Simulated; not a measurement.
## Band-structure calculation, with input and output: Al2InAs3 (part 1 of 2)

- system: Al2InAs3 (6 atoms in the cell)
- method: DFT, HSE06, plane waves, PAW, no spin polarisation (unnamed code)

The structure was built on a prototype by a generator; it need not be a known phase. The geometry comes from this level: r2SCAN. Figures and captions count atoms from 1; the log counts them from 0 in places.

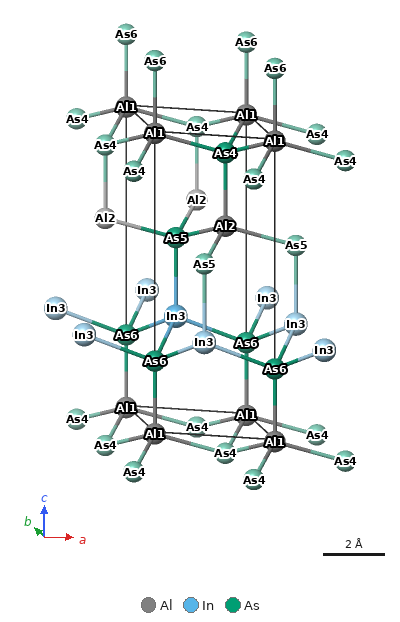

**Figure 1.** The input geometry (ball-and-stick view of the cell of the calculation, seen slightly off an axis; neighbours outside the cell are drawn fainter; atoms are numbered from 1 in the order of the input). An atom can appear more than once, as a periodic image.

Input file:
```yaml
crystal:
  lattice:
    - [4.1133977664, 0.0, 0.0]
    - [-2.0566988832, 3.5623069616, 0.0]
    - [0.0, 0.0, 10.0908548357]
  atoms:
    - { symbol: Al, position: [0.0, 0.0, -0.0065240788] }
    - { symbol: Al, position: [0.6666666667, 0.3333333333, 0.6726063176] }
    - { symbol: In, position: [0.3333333333, 0.6666666667, 0.335183635] }
    - { symbol: As, position: [0.6666666667, 0.3333333333, 0.9167211397] }
    - { symbol: As, position: [0.3333333333, 0.6666666667, 0.5966478968] }
    - { symbol: As, position: [0.0, 0.0, 0.2353650899] }
kpoints:
  mp_grid: { grid: [6, 6, 2] }
  band_path:
    path:
      - [0.0, 0.0, 0.0]
      - [0.5, 0.0, 0.0]
      - [0.3333333333, 0.3333333333, 0.0]
      - [0.0, 0.0, 0.5]
      - [0.5, 0.0, 0.5]
      - [0.3333333333, 0.3333333333, 0.5]
    npoints: 1
hamiltonian:
  xc: hse06
scf:
  occupations: { method: fixed }
  n_extra_bands: 5
output:
  forces: true
  stress: true
  eigenvalues: true
```

Hardware: 4 threads of AMD EPYC (Zen 5), 24 GiB of memory available, shared host.

Run as:
```bash
dft run input.yaml --threads 4 --pin off --max-ram 6451MiB --backend cpu --events-out ev --progress --plain --runs-dir out
```

Log:
```
Warning: output.stress: scf.convergence.dr2_threshold = 1e-7 eV (the SCF's general default) is looser than the 6e-10 eV advised for a printed stress (1e-10 eV for each atom of the cell: 6). What an SCF threshold leaves in a stress goes as its square root, and in the free energy as the threshold itself, and one threshold admits the most on a small cell: of the crystals measured, under no hybrid functional and no lock of the moments, on runs that ended without the residual-converged pass, on stresses that held no estimate of that error, the worst erred by over 100 MPa in a component at 1e-7 eV an atom and by under 5 at 1e-10. Set scf.convergence.dr2_threshold to 6e-10 eV or tighter. The threshold is an SCF's pass mark: one that does not reach it within its budget of iterations ends unconverged, or closes short of it on a stop that the run arms, and scf.convergence.dr2_threshold's page says what that costs each kind of run
Warning: output.stress: scf.exx.energy_threshold = 1e-6 eV is looser than the 6e-8 eV advised for a stress under a hybrid functional (1e-8 eV for each atom of the cell: 6). Every SCF of the exchange loop can meet its threshold on dr2 while the loop round them stops early: no threshold on dr2 bounds what that leaves in the stress. Set scf.exx.energy_threshold to 6e-8 eV or tighter. The threshold is the loop's pass mark: a loop that does not reach it within its budget of cycles ends unconverged, and scf.exx.energy_threshold's page has the law
scf.n_extra_bands = 5 over 32 filled bands (N_el = 64.0): the run solves 37 bands
Engine: dft, x86_64-unknown-linux-gnu
Pseudopotentials: kind: paw
Pseudopotential: Al, paw, valence charge 3, recommended cutoff 420 eV (normal), Al.paw
Pseudopotential: In, paw, valence charge 13, recommended cutoff 420 eV (normal), In.paw
Pseudopotential: As, paw, valence charge 15, recommended cutoff 420 eV (normal), As.paw
Functional definition: HSE06
  parameter a = 0.25
  parameter omega = 0.11/bohr
  exchange = pbe_x - a*pbe_x_sr(omega) + a*exact_x_sr(omega)
  correlation = pbe_c
davidson cushion auto → on  (no smearing: the cushion is to keep the highest requested band from converging to the state above it; pin scf.eigensolver.cushion to override)
Crystal: 6 atoms, lattice volume = 147.863 Å³
Basis set: ecut = 420 eV, 2853 PW (Γ), exchange–correlation on 60×60×144 points (8 copies of the dense FFT grid, shifted against one another)
Bands: 37, of which v1, the nominal top of the filled ones, is band 32 counted from 1 (31 counted from 0)
Symmetry: 6 space group operations
Space group: P3m1 (ITA 156), of the structure as read, at distance tolerance 5.3e-5 Å
k-points: 14 of 72 (time reversal used)
Non-local potential: Al, projectors of the file, l = 0: 2, l = 1: 2, l = 2: 1
Non-local potential: In, projectors of the file, l = 0: 2, l = 1: 2, l = 2: 2, l = 3: 2
Non-local potential: As, projectors of the file, l = 0: 2, l = 1: 2, l = 2: 3, l = 3: 1
PAW form: soft (Blöchl's): semilocal exchange-correlation on the pseudo side does not see the compensation charge
PAW frozen core: Al, regenerated for the run's functional, and the local potential with it (the file was generated under x = pbe(κ = 0.804, μ = 0.2195149727645171), c = pbe(β = 0.06672455060314922))
PAW frozen core: In, regenerated for the run's functional, and the local potential with it (the file was generated under x = pbe(κ = 0.804, μ = 0.2195149727645171), c = pbe(β = 0.06672455060314922))
PAW frozen core: As, regenerated for the run's functional, and the local potential with it (the file was generated under x = pbe(κ = 0.804, μ = 0.2195149727645171), c = pbe(β = 0.06672455060314922))
PAW one-centre angular grid: Al, 110 points (default); XC on 64 Gauss nodes
PAW one-centre angular grid: In, 590 points (default); XC on 64 Gauss nodes
PAW one-centre angular grid: As, 590 points (default); XC on 64 Gauss nodes
Initial density: superposition of atomic densities (neutral atoms: chi_scale 0, normalization atom), corrected by the library's trained network
Initial wavefunctions: pseudopotential atomic-orbital guess
Functional: x = pbe(κ = 0.804, μ = 0.2195149727645171), c = pbe(β = 0.06672455060314922), warm-up for x = pbe(κ = 0.804, μ = 0.2195149727645171) + 0.25 (exact − pbe) at short range (hse, ω = 0.20786987370883472 Å⁻¹), c = pbe(β = 0.06672455060314922); HSE06 as pw.x's `hse` composes it (authors' and Libxc's form: `xc: wpbeh`)
SCF iter   1: F=—  HF=-21243.502204 eV  |F-HF|=—  |Δ(HF+E_count)|=         —  Δρ=2.06e-3  dr2=3.25e-2  ethr=1.77e-3  ⟨swp⟩=8.9  Hψ=2312  notcnv=0
preconditioner: auto → none  [insulator: Δε(μ)=0.914 eV  Ē_g=10.715 eV  n_scr=36 (ndim 8)  ℏωp=17.8 eV  f_vac=0.030]
SCF iter   2: F=—  HF=-21243.504077 eV  |F-HF|=—  |Δ(HF+E_count)|=   1.87e-3  Δρ=1.82e-3  dr2=4.66e-2  ethr=5.08e-5  ⟨swp⟩=5.1  Hψ=1470  notcnv=0  defer=14
iter 3 solved again at ethr=3.00e-6 eV; its pass at ethr=5.08e-5 eV (dr2=1.92e-3 eV) is discarded
SCF iter   3: F=—  HF=-21243.495625 eV  |F-HF|=—  |Δ(HF+E_count)|=   8.45e-3  Δρ=5.09e-4  dr2=1.97e-3  ethr=3.00e-6  ⟨swp⟩=3.2  Hψ=2519  notcnv=0
SCF iter   4: F=—  HF=-21243.495336 eV  |F-HF|=—  |Δ(HF+E_count)|=   2.89e-4  Δρ=2.28e-4  dr2=1.15e-4  ethr=3.00e-6  ⟨swp⟩=3.9  Hψ=1258  notcnv=0
SCF iter   5: F=—  HF=-21243.495387 eV  |F-HF|=—  |Δ(HF+E_count)|=   5.04e-5  Δρ=1.15e-4  dr2=1.26e-4  ethr=1.80e-7  ⟨swp⟩=4.6  Hψ=1770  notcnv=0
SCF iter   6: F=-21243.495369 eV  HF=-21243.495370 eV  |F-HF|=4.84e-7  |Δ(HF+E_count)|=   1.71e-5  Δρ=4.97e-5  dr2=4.76e-6  ethr=1.80e-7  ⟨swp⟩=4.0  Hψ=1292  notcnv=0  defer=2
SCF 1 stopped early in 6 iterations: F = -21243.495369 eV  dr2 = 4.76e-6
  greatest PAW one-centre occupation: 0.999 electrons in one spin orbital (limit 2), on the As atom at site 5 (counted from 0), in its partial waves of l = 2
Initial density: handed on by an earlier stage of this run
Initial wavefunctions: those handed on with the density
Functional: x = pbe(κ = 0.804, μ = 0.2195149727645171) + 0.25 (exact − pbe) at short range (hse, ω = 0.20786987370883472 Å⁻¹), c = pbe(β = 0.06672455060314922); HSE06 as pw.x's `hse` composes it (authors' and Libxc's form: `xc: wpbeh`)
Exchange kernel: α = 0.2500, screened, ω = 0.2079 Å⁻¹, Wigner–Seitz truncation, v(0) = 1046.3494 eV·Å³, q-mesh 6×6×2, nearest image of the exchange supercell L = 20.18 Å, pair-density grid 18×18×45, without the augmentation charges, whose exchange is taken in its separable form by FFT convolution over the k-point mesh (sized by the pseudopotential files, 24×24×72 at the most), smooth part of the exact exchange by density-matrix convolution
Frozen-core exchange: fock
SCF iter   1: F=—  HF=-21252.172649 eV  |F-HF|=—  |Δ(HF+E_count)|=         —  Δρ=4.95e-3  dr2=2.23e-2  ethr=7.44e-8  ⟨swp⟩=11.4  Hψ=3395  notcnv=0
preconditioner: auto → none  [insulator: Δε(μ)=1.590 eV  Ē_g=12.256 eV  n_scr=36 (ndim 8)  ℏωp=17.8 eV  f_vac=0.025]
SCF iter   2: F=—  HF=-21252.148964 eV  |F-HF|=—  |Δ(HF+E_count)|=   2.37e-2  Δρ=2.09e-3  dr2=4.89e-3  ethr=7.44e-8  ⟨swp⟩=6.6  Hψ=2568  notcnv=0
SCF iter   3: F=—  HF=-21252.148422 eV  |F-HF|=—  |Δ(HF+E_count)|=   5.42e-4  Δρ=9.02e-4  dr2=2.11e-3  ethr=7.44e-8  ⟨swp⟩=5.0  Hψ=2111  notcnv=0
SCF iter   4: F=—  HF=-21252.165503 eV  |F-HF|=—  |Δ(HF+E_count)|=   1.71e-2  Δρ=7.78e-4  dr2=1.59e-3  ethr=7.44e-8  ⟨swp⟩=6.6  Hψ=2442  notcnv=0
SCF iter   5: F=—  HF=-21252.165437 eV  |F-HF|=—  |Δ(HF+E_count)|=   6.57e-5  Δρ=3.19e-4  dr2=1.61e-3  ethr=7.44e-8  ⟨swp⟩=6.4  Hψ=2313  notcnv=0
SCF iter   6: F=—  HF=-21252.165104 eV  |F-HF|=—  |Δ(HF+E_count)|=   3.33e-4  Δρ=8.27e-5  dr2=1.12e-4  ethr=7.44e-8  ⟨swp⟩=5.1  Hψ=1687  notcnv=0
SCF iter   7: F=—  HF=-21252.165085 eV  |F-HF|=—  |Δ(HF+E_count)|=   1.86e-5  Δρ=2.23e-5  dr2=4.03e-5  ethr=7.44e-8  ⟨swp⟩=4.1  Hψ=1308  notcnv=0
SCF iter   8: F=—  HF=-21252.165398 eV  |F-HF|=—  |Δ(HF+E_count)|=   3.13e-4  Δρ=8.46e-5  dr2=1.05e-5  ethr=9.33e-9  ⟨swp⟩=5.3  Hψ=2081  notcnv=0
SCF iter   9: F=-21252.165395 eV  HF=-21252.165395 eV  |F-HF|=7.37e-8  |Δ(HF+E_count)|=   2.78e-6  Δρ=9.70e-6  dr2=7.90e-7  ethr=9.33e-9  ⟨swp⟩=3.1  Hψ=1372  notcnv=0
SCF 2 stopped early in 9 iterations: F = -21252.165395 eV  dr2 = 7.90e-7
  Residual-converged pass: ⟨swp⟩=3.6  Hψ=1524  notcnv=0  max |occ|·‖R‖ = 6.4e-6 eV (tolerance 6.7e-6 eV)  dr2=7.82e-7  dr2_onsite=1.58e-8  max |Δocc| = 0.0e0
hybrid outer 1: dexx = +1.988e-2 eV, tail = 1.16e-4 eV
Exchange kernel: α = 0.2500, screened, ω = 0.2079 Å⁻¹, Wigner–Seitz truncation, v(0) = 1046.3494 eV·Å³, q-mesh 6×6×2, nearest image of the exchange supercell L = 20.18 Å, pair-density grid 18×18×45, without the augmentation charges, whose exchange is taken in its separable form by FFT convolution over the k-point mesh (sized by the pseudopotential files, 24×24×72 at the most), smooth part of the exact exchange by density-matrix convolution
Frozen-core exchange: fock
SCF iter   1: F=—  HF=-21252.165981 eV  |F-HF|=—  |Δ(HF+E_count)|=         —  Δρ=4.49e-5  dr2=2.00e-6  ethr=9.05e-7  ⟨swp⟩=2.7  Hψ=1162  notcnv=0
preconditioner: auto → none  [insulator: Δε(μ)=1.643 eV  Ē_g=12.240 eV  n_scr=36 (ndim 8)  ℏωp=17.8 eV  f_vac=0.027]
SCF iter   2: F=—  HF=-21252.165984 eV  |F-HF|=—  |Δ(HF+E_count)|=   2.52e-6  Δρ=1.72e-5  dr2=5.42e-7  ethr=2.81e-9  ⟨swp⟩=4.8  Hψ=2173  notcnv=0
SCF iter   3: F=—  HF=-21252.165984 eV  |F-HF|=—  |Δ(HF+E_count)|=   1.81e-7  Δρ=7.39e-6  dr2=2.26e-7  ethr=5.28e-10  ⟨swp⟩=4.0  Hψ=1529  notcnv=0
SCF iter   4: F=—  HF=-21252.165985 eV  |F-HF|=—  |Δ(HF+E_count)|=   1.24e-6  Δρ=5.99e-6  dr2=6.04e-8  ethr=8.46e-11  ⟨swp⟩=5.9  Hψ=2073  notcnv=0  defer=3
SCF iter   5: F=—  HF=-21252.165985 eV  |F-HF|=—  |Δ(HF+E_count)|=   1.75e-8  Δρ=1.52e-6  dr2=5.96e-9  ethr=8.33e-11  ⟨swp⟩=3.5  Hψ=1343  notcnv=0
SCF iter   6: F=-21252.165985 eV  HF=-21252.165985 eV  |F-HF|=1.79e-9  |Δ(HF+E_count)|=   3.21e-8  Δρ=9.15e-7  dr2=1.97e-9  ethr=3.38e-12  ⟨swp⟩=6.5  Hψ=1868  notcnv=0  defer=6
SCF 3 converged in 6 iterations: F = -21252.165985 eV  dr2 = 1.97e-9
  Residual-converged pass: ⟨swp⟩=3.0  Hψ=1208  notcnv=0  max |occ|·‖R‖ = 7.2e-7 eV (tolerance 7.7e-7 eV)  dr2=1.97e-9  dr2_onsite=1.08e-9  max |Δocc| = 0.0e0
```

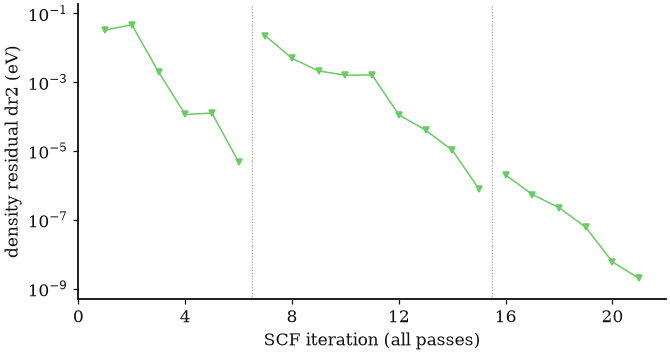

**Figure 2.** Convergence of the self-consistent field: density residual dr2 against the SCF iteration. The run starts with a semilocal functional; after that each stretch between dotted lines is one SCF of the hybrid functional between two exact rebuilds of the exchange operator by the outer loop. Early passes are stopped at a loose threshold. The passes take 6, 9 and 6 iterations.

Cost: the HSE06 single point behind this (6 atoms in its input) took 61 s on 4 threads of AMD EPYC 9B45 (Zen 5). The machine was shared with other jobs. The unnamed code was a development build.
